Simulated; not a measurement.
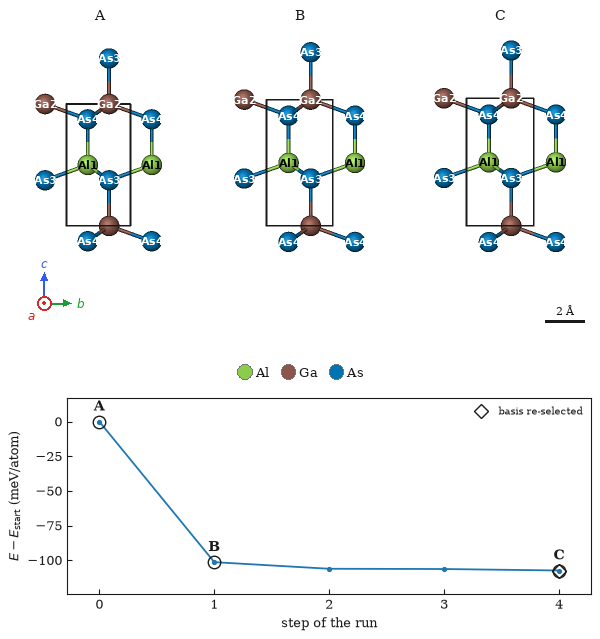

Frames of a relaxation of solid AlGaAs2 (a generated structure, set up in P3m1) (coarse preliminary run), marked on the history of the run. A ball-and-stick model of the cell of the calculation, seen along the a axis.

Theory: DFT PBE, scalar-relativistic, plane waves, PAW.

The input:
```yaml
crystal:
  lattice:
    - [3.85637215, 0.0, 0.0]
    - [-1.92818607, 3.33971624, 0.0]
    - [0.0, 0.0, 6.35981302]
  atoms:
    - { symbol: Al, position: [0.66666667, 0.33333333, 0.49998409] }
    - { symbol: Ga, position: [0.33333333, 0.66666667, 0.99998409] }
    - { symbol: As, position: [0.33333333, 0.66666667, 0.3740159] }
    - { symbol: As, position: [0.66666667, 0.33333333, 0.8740159] }
basis:
  ecutwfc: 420
kpoints:
  mp_grid: { grid: [6, 6, 4] }
hamiltonian:
  xc: pbe
scf:
  occupations: { method: gaussian, width: 0.1 }
  lower_state_search: "off"
output:
  forces: true
  stress: true
  eigenvalues: true
relax:
  adjacent_minimum: "off"
  f_tol: 0.04
  max_steps: 70
  cell: { stress_tol: 0.4 }
```

Launched with:
```bash
dft run input.yaml --threads 1 --pin off --max-ram 2560MiB --backend cpu --events-out ev --progress --plain --runs-dir out
```

**Describe the path.**

As3 moves most relative to the cell: 0.010 Å along +c. Largest moves by element: As 0.010 Å, Al 0.008 Å, Ga 0.005 Å. Cell: a = b 3.856 → 4.046 Å (+4.9 %), c 6.360 → 6.653 Å (+4.6 %). Volume +15.1 %. Some distances before and after: Ga2–As4 2.366 → 2.485 Å, Ga2–As3 2.379 → 2.494 Å, Al1–As4 2.379 → 2.490 Å, Al1–As3 2.366 → 2.475 Å. The space group stays P3m1 (No. 156). Over 3 accepted moves (4 points after the start) the energy falls by 107 meV per atom. The largest force component goes from 0.11 to 0.0034 eV/Å. Pressure: 12.50 GPa at the start and 0.07 GPa at the end. At 1 point the geometry stayed and the basis and grid were re-selected for the new cell (energy shift of 1.1 meV per atom at most each time). Energy changes below include the shifts from bases selected anew. From step 0 to 1: volume +11.5 %, energy −101 meV per atom. From step 1 to 4: volume +3.2 %, energy −6.0 meV per atom.

Timing: the PBE cell relaxation behind this (4 atoms in its input) took 32 s (wall time) on one thread of Intel Xeon at 2.7 GHz, with a peak memory of 0.4 GiB. The host was shared with other jobs. The program was a development build.
